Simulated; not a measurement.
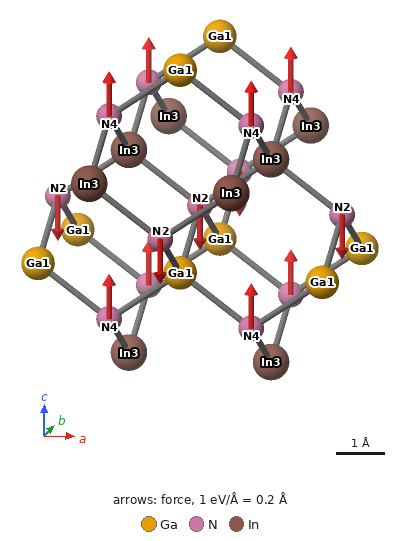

Starting geometry of crystalline InGaN2 (a generated structure, set up in P-4m2) with the computed forces as red arrows. A ball-and-stick model of the atoms within 4.2 Å of the atom that moves most (axes of the cell of the calculation), seen slightly off an axis.

These are results of DFT, PBE, plane waves, PAW, not measurements. (plane-wave cutoff 420 eV; k-point mesh 8 × 8 × 6; occupations fermi dirac; smearing width 0.02 eV; no spin polarisation; cell and atoms relaxed; force threshold 0.005 eV/Å)

Is this structure relaxed? If not, where do the atoms go?

It isn't relaxed: the largest force vector, on N atoms, is 4.93 eV/Å. The atoms end up moving mostly along the starting forces (cosine between the two patterns 1.00). Over 7 accepted moves (9 points after the start) the energy falls by 612 meV per atom. Largest force component: 4.9 eV/Å at the start, 0.0002 eV/Å at the end. Pressure: 65.41 GPa at the start and 0.01 GPa at the end. The SCF was repeated twice at an unchanged geometry on a basis and grid sized afresh for the cell, which shifted the energy by 21.4 meV per atom at most. The largest moves relative to the cell, 0.14 Å, are those of N2 and N4. N2 goes along −c. Ga and In stay in place. The volume changes by +27.0 %, with a = b 3.132 → 3.377 Å (+7.8 %), c 4.429 → 4.838 Å (+9.2 %). Near-neighbour distances that change, for instance: In3–N4 1.918 → 2.163 Å, Ga1–N2 1.918 → 1.998 Å. Bond angles that change, for instance: In3–N4–In3 109.5° → 102.6°, N2–In3–N2 109.5° → 102.6°, N2–Ga1–N2 109.5° → 115.4°. The space group stays P-4m2 (No. 115). The run took about 60 core-seconds on a shared host.
